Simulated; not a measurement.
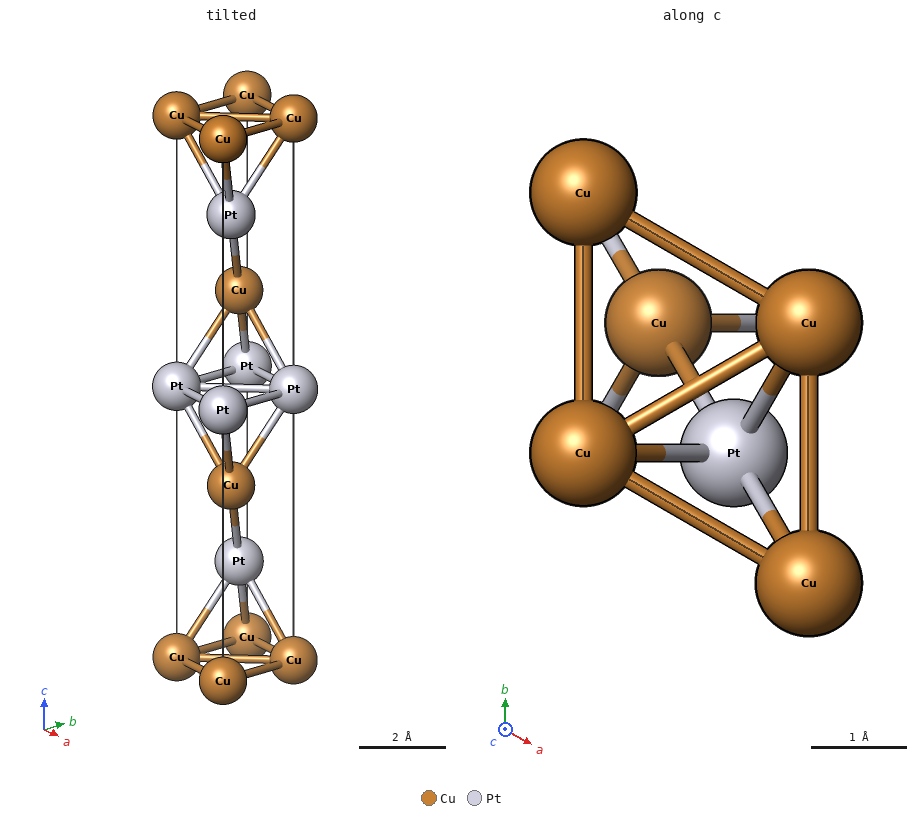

Drawn in the ball-and-stick manner and seen slightly off an axis and along the c axis. Lines trace the edges of the conventional unit cell. Cell: a = 2.74 Å, b = 2.74 Å, c = 12.93 Å, α = 90.00°, β = 90.00°, γ = 120.00°.

The structure was taken from a random cell made by a generator, so it need not be a real form of the compound. Earlier steps of the study may have refined or changed the cell and positions. The program was used for an electronic-structure calculation on it.

**Caption:**

The structure is one of CuPt. The space group is R-3m (No. 166); the lattice is rhombohedral (trigonal R). Counting shared atoms by their share gives 3 Cu, 3 Pt, or 6 atoms. The neighbours of Cu are six Cu and six Pt in a cuboctahedral arrangement (about 2.7 Å to Cu, 2.7 Å to Pt). About every Pt there are six Cu and six Pt in a cuboctahedral arrangement (about 2.7 Å to Cu, 2.7 Å to Pt). The bonds build a three-dimensional framework.

Electronic-structure method: unnamed code, DFT r2SCAN, scalar-relativistic, plane waves, PAW. Parameters: a basis cut at 500 eV, k-points about 0.11 Å⁻¹ apart, Gaussian smearing of 0.1 eV, no spin polarisation.

**Metal or not?**

A metal: bands cross the Fermi level.

**What does a Bader analysis give?**

Cu +0.34 e; Pt -0.34 e.

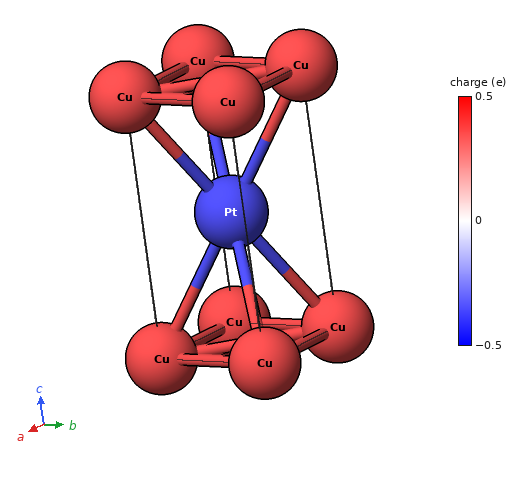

The atoms coloured by those charges. The run's cell of 2 atoms is drawn in a reduced setting, so axes and origin can differ from the first picture.

**Is this the optimised geometry for these settings?**

No. All forces vanish to within 0.01 eV/Å. The pressure is -5.7 GPa, so the cell would contract.

The r2SCAN single point behind this (2 atoms in its input) took 3.3 min of wall time on one thread of Arm Neoverse V2, with a peak memory of 1.5 GiB. Command: `dft run input.yaml --threads 1 --pin off --max-ram 2560MiB --backend cpu --events-out ev --progress --plain --runs-dir out`. The host was shared, and the program was a development build.
